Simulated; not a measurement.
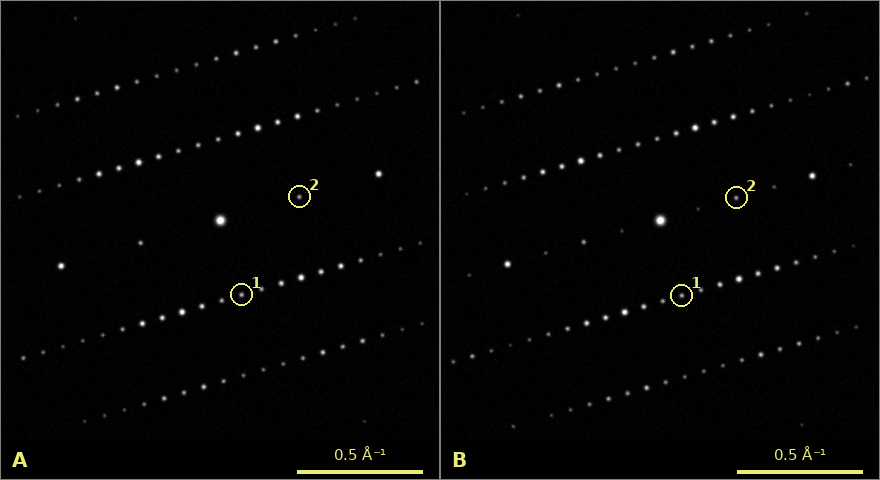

Kinematic electron diffraction patterns (120 kV, B = 0.5 Å², same scale) along [110] of the run's own cell, for the start and the end of one relaxation of MgS with the program, DFT PBE, scalar-relativistic, plane waves, PAW. k mesh 9×9×3. The start is a generated model structure, and the relaxation ends in the nearest stationary point of its symmetry, not necessarily the ground state. Spot 1 is -1 1 0 and spot 2 is 0 0 4 in both.

Start structure:

```yaml
crystal:
  lattice:
    - [3.69795, 0.00000, 0.00000]
    - [-1.84897, 3.20252, 0.00000]
    - [0.00000, 0.00000, 12.07749]
  atoms:
    - { symbol: Mg, position: [0.00000, 0.00000, 0.00000] }
    - { symbol: S, position: [0.66667, 0.33333, 0.12500] }
    - { symbol: Mg, position: [0.33333, 0.66667, 0.25000] }
    - { symbol: S, position: [0.66667, 0.33333, 0.37500] }
    - { symbol: Mg, position: [0.00000, 0.00000, 0.50000] }
    - { symbol: S, position: [0.33333, 0.66667, 0.62500] }
    - { symbol: Mg, position: [0.66667, 0.33333, 0.75000] }
    - { symbol: S, position: [0.33333, 0.66667, 0.87500] }
```

Which pattern belongs to the start structure, and which to the relaxed one?

Answer. A is the start: its cell gives d(1) = 3.203 Å, d(2) = 3.019 Å and an angle of 90.0°. B is the relaxed structure, with d(1) = 3.170 Å (-1.0 %), d(2) = 3.146 Å (+4.2 %) and 90.0°.

Name reflections whose intensity changes strongly on relaxation.

Answer. 0 0 6 comes into sight.

Summarise the relaxation behind the change.

Answer. The volume changed by +2.1 % to 18.25 Å³ an atom; with the mean shift removed, the atoms moved by up to 0.05 Å relative to the cell; the space group stayed P6_3/mmc (No. 194); the free energy fell by 30 meV an atom. Relaxed cell: a = 3.660 Å, b = 3.660 Å, c = 12.584 Å, α = 90.00°, β = 90.00°, γ = 120.00°.

The PBE cell relaxation behind this (8 atoms in its input) took 39 s of wall time on one thread of Arm Neoverse V1, with a peak memory of 0.41 GiB. Launch command: `dft run input.yaml --threads 1 --pin off --max-ram 2560MiB --backend cpu --events-out ev --progress --plain --runs-dir out`. The host was shared, and the program was a development build.
